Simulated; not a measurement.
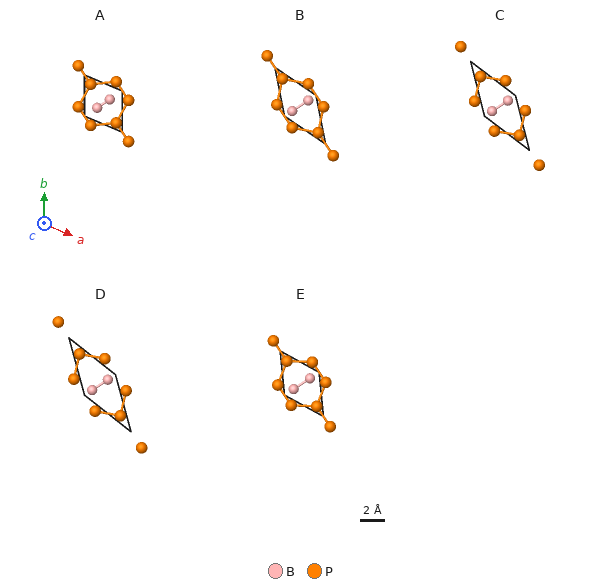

5 geometries from one relaxation of crystalline BP (built on the random type) (coarse preliminary run), in shuffled order. A ball-and-stick model of the cell of the calculation, seen along the c axis.

Case: random cell with space group Cmmm (No. 65).

Level of theory: DFT PBE, scalar-relativistic, plane waves, PAW. Set-up: plane-wave cutoff 420 eV; k-point mesh 6 × 6 × 4; occupations gaussian; smearing width 0.1 eV; no spin polarisation; cell and atoms relaxed; force threshold 0.04 eV/Å; at most 70 steps.

Order the frames from highest to lowest energy.

Answer. A, E, B, C, D. They are steps 0, 3, 7, 16, 26, at +1633 meV per atom, +421 meV per atom, +105 meV per atom, +32.2 meV per atom relative to the last. After 22 accepted moves (26 points after the start) the energy has fallen by 1633 meV per atom. Largest force component: 15 eV/Å at the start, 0.0029 eV/Å at the end. The pressure goes from 22.51 to 0.00 GPa. The line search rejected the trial step at point 19 of the run, counted from 0. The SCF was repeated 3 times at an unchanged geometry on a basis and grid sized afresh for the cell, which shifted the energy by 37.1 meV per atom at most. The largest moves relative to the cell, 0.28 Å, are those of B atoms. Largest moves by element: B 0.28 Å, P 0.08 Å. Cell: a = b 3.522 → 5.068 Å (+43.9 %), c 4.581 → 3.565 Å (−22.2 %), γ 113.0° → 143.5°. Volume +4.1 %. Near-neighbour distances that change, for instance: P–P 1.908 → 3.287 Å, B–B 2.591 → 1.563 Å, B–B 1.296 → 1.611 Å. New near contacts form: B–B (2.59 → 1.56 Å). Near contacts open: P–P (1.91 → 3.29 Å). Among the angles between lasting bonds that change: P–P–P 124.2° → 92.2°. The space group stays Cmmm (No. 65). The run took 55 s on 1 thread of Arm Neoverse V1, on a shared host, peak memory 0.33 GiB.
